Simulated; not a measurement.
System: Ge, space group P6_3/mmc (No. 194).

Structure:
```
CELL_PARAMETERS angstrom
4.05811 0.00000 0.00000
-2.02906 3.51443 0.00000
0.00000 0.00000 6.69588
ATOMIC_POSITIONS crystal
Ge 0.33333 0.66667 0.06289
Ge 0.66667 0.33333 0.56289
Ge 0.33333 0.66667 0.43711
Ge 0.66667 0.33333 0.93711
```

How it was computed, with an electronic-structure code: elastic stress-strain coefficients at zero temperature from small strains of the given cell, Voigt order xx yy zz yz xz xy, Cartesian axes of the cell vectors; plane waves with PAW datasets, Γ-centred k mesh. Level: PBE, no spin polarisation.

- wave cutoff: 420 eV
- k mesh: 12×12×8
- occupations: Fermi–Dirac
- smearing width: 0.15 eV
- ions: relaxed
- strain amplitude: 0.005

Predict the Young's modulus as a function of direction in the xy, xz and yz planes.

Over all directions E runs from 94 to 135 GPa, a ratio of 1.44. E is 111 GPa along x, 111 GPa along y and 135 GPa along z, and 94 GPa along the body diagonal x + y + z. The Hill averages are K = 59 GPa and G = 43 GPa, Poisson's ratio 0.21; K/G = 1.37, below Pugh's empirical 1.75, a sign of brittle behaviour.

Stiffness matrix C (GPa), Voigt order:
```csv
,xx,yy,zz,yz,xz,xy
xx,121.7,33.0,20.5,0.0,0.0,0.0
yy,33.0,121.7,20.5,0.0,0.0,0.0
zz,20.5,20.5,140.0,0.0,0.0,0.0
yz,0.0,0.0,0.0,35.7,0.0,0.0
xz,0.0,0.0,0.0,0.0,35.7,0.0
xy,0.0,0.0,0.0,0.0,0.0,44.4
```

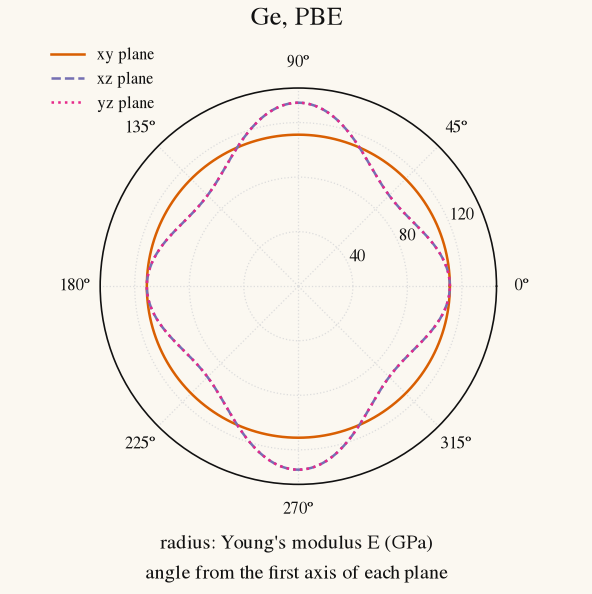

Limits of the calculation: metal sensitive to the k mesh.

Time and hardware: the PBE elastic-constant run behind this (4 atoms in its input) took 19 min (wall time) on one thread of Arm Neoverse V1, with a peak memory of 1 GiB. Command: `dft run input.yaml --threads 1 --pin off --max-ram 2560MiB --backend cpu --events-out ev --progress --plain --runs-dir out`. The host was shared, and the program was a development build.
